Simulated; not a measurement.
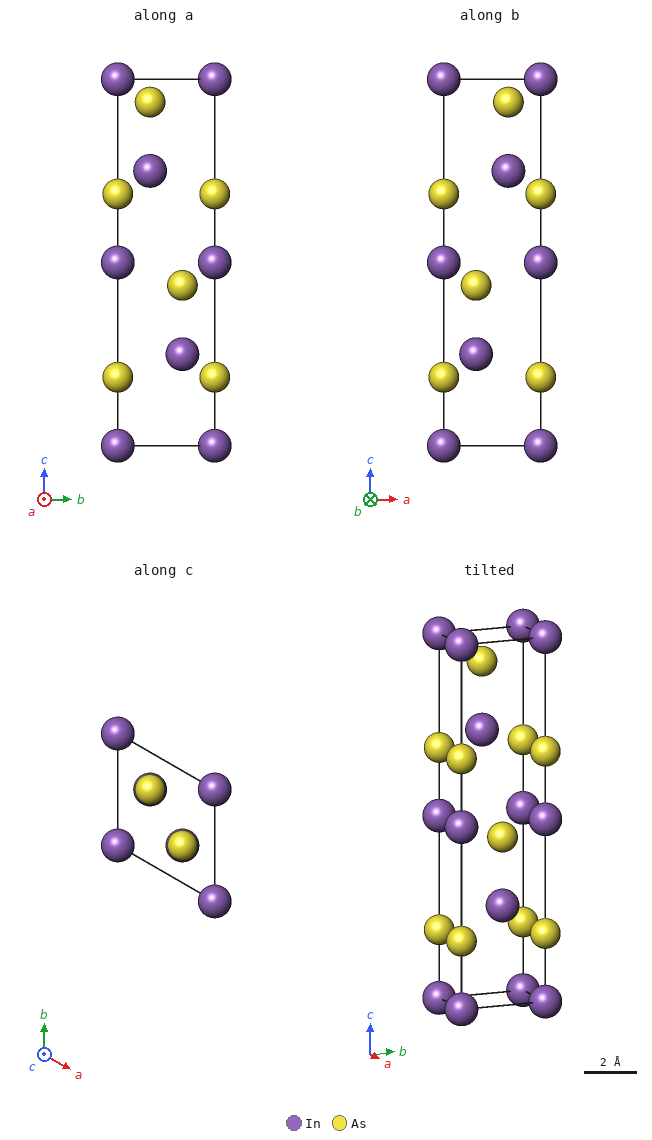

The figure gives a spheres-only picture of the atoms, viewed along the a axis, along the b axis, along the c axis and slightly off an axis. Lines trace the edges of the conventional unit cell.

Lattice parameters: a = 4.372 Å, b = 4.372 Å, c = 14.314 Å, α = 90.00°, β = 90.00°, γ = 120.00°. Put a along x and b in the xy plane.

Reconstruct the structure as a POSCAR file, with free fractional coordinates to two decimals.

Answer.
```
In As
1.0
     4.372    0.000    0.000
    -2.186    3.786    0.000
     0.000    0.000   14.314
In As
4 4
Direct
  0.00 0.00 0.00
  0.3333 0.6667 0.25
  0.00 0.00 0.50
  0.6667 0.3333 0.75
  0.00 0.00 0.19
  0.3333 0.6667 0.44
  0.00 0.00 0.69
  0.6667 0.3333 0.94
```

Its origin is a structure type filled with these elements by a generator (whether the compound takes this form wasn't checked). The geometry is the end of a relaxation with DFT, PBE, plane waves, PAW.

Run time: the PBE relaxation behind this (8 atoms in its input) needed 24 s of wall time on 2 threads of AMD EPYC 7R13 (Zen 3), with a peak memory of 0.79 GiB. The host was shared with other jobs. The program was a development build.
